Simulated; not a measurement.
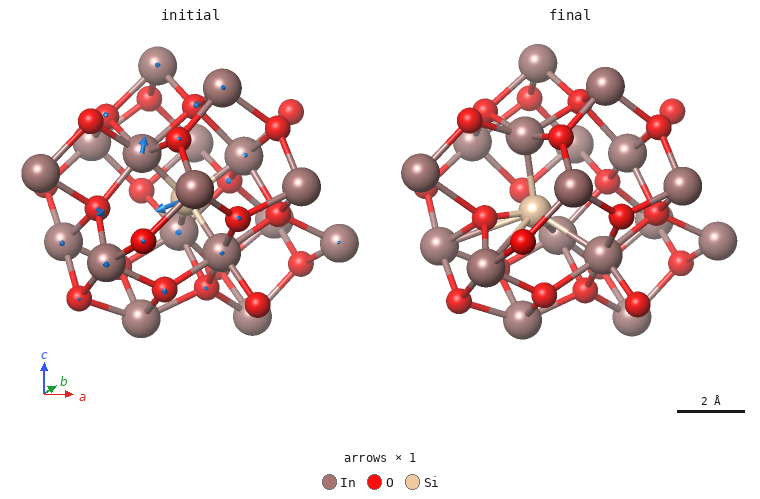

The structure of a defect cell of composition In32O47Si (cell charge +1) before (left) and after (right) a relaxation, at one scale. The blue arrows give the displacements, at their true length.

The picture is a ball-and-stick view of the atoms within 5.0 Å of the atom that moves most (axes of the cell of the calculation (origin shifted)), seen slightly off an axis.

Level of theory: DFT, PBEsol, PAW, plane waves. (plane-wave cutoff 420 eV; k-point mesh 1 × 1 × 1; mesh shifted by (0.25, 0.25, 0.25); collinear spin; atoms relaxed in a fixed cell; force threshold 0.03 eV/Å; at most 80 steps)

What changed between the two?

Answer. The Si atom moves most: 1.10 Å along [−2 −2 −1]. Largest moves by element: Si 1.10 Å, In 0.54 Å, O 0.38 Å. The cell doesn't change. Near-neighbour distances that change, for instance: O–Si 2.976 → 1.693 Å, In–Si 2.199 → 3.413 Å, In–Si 4.036 → 3.234 Å, In–Si 3.987 → 3.197 Å. New near contacts form, among them: O–Si (2.98 → 1.69 Å). Near contacts open, among them: In–Si (2.20 → 3.41 Å). Bond angles that change, for instance: O–In–Si 166.3° → 116.4°, O–In–Si 99.3° → 72.1°, O–In–Si 79.2° → 106.2°. Over 14 geometry steps the energy falls by 6.114 eV per cell of the calculation. Largest force component: 4.8 eV/Å at the start, 0.02 eV/Å at the end.

Limits of the set-up: the cell is charged, on a uniform background, and energies carry no finite-size correction.

The run behind this (80 atoms in its input, 3 SCF iterations) needed 16 s (wall time) on one NVIDIA GB200 GPU, with 8 threads of Arm Neoverse V2. Launch command: `dft run in.yaml --threads 8 --pin off --max-ram 118750MiB --runs-dir r --events-out ev --progress --plain --backend cuda --devices 0, --max-vram 170GiB`. The host was shared with other jobs. The program was a development build.
